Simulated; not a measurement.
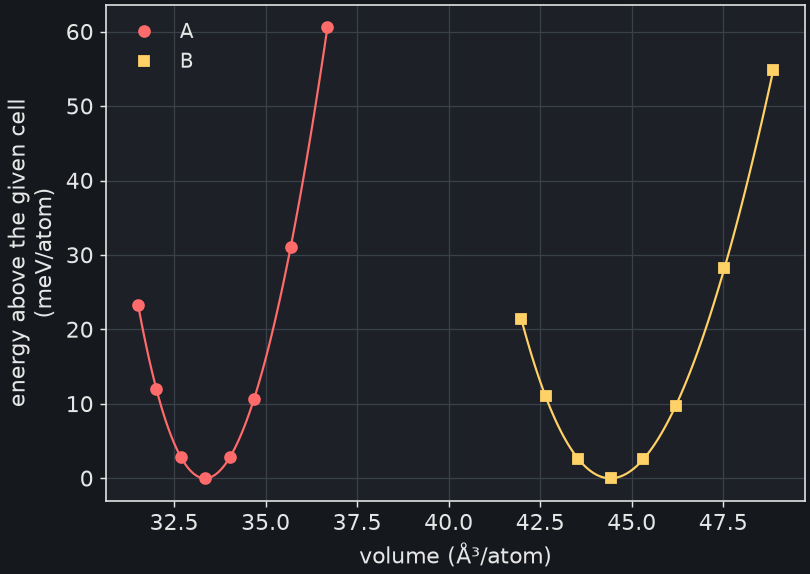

The figure compares two calculations of the energy against volume, each curve from its own zero. The first is for ThP, space group F-43m (No. 216) (cell built by us, not taken from a database).

The cell holds 2 atoms.

Method: plane-wave density functional theory, PAW datasets, Gaussian smearing 0.05 eV: equation of state, the given cell scaled in volume with shape and atoms relaxed at each volume (as far as symmetry leaves them free); third-order Birch-Murnaghan fit. Level: PBE, no spin polarisation.

PAW set soft_2; wave cutoff 420 eV; k mesh 10×10×10; symmetry use detected.

In the second, P is replaced by Sb on all its sites, which gives ThSb in the same structure. The second calculation uses k mesh 8×8×8.

Which of A and B is the second calculation, and what did the change do?

B. The equilibrium volume rises from 33.35 to 44.42 Å³/atom (+33 %) and the bulk modulus falls from 67.9 to 46.6 GPa (−31 %).

V0 and the bulk modulus come from third-order Birch–Murnaghan fits.

Time and hardware: 16 of the runs behind this (PBE single point; inputs of 2 atoms) took 2.4 to 23 s of wall time each (median 3 s), on 2 threads of Arm Neoverse V1. The hosts were shared with other jobs. The program was a development build.
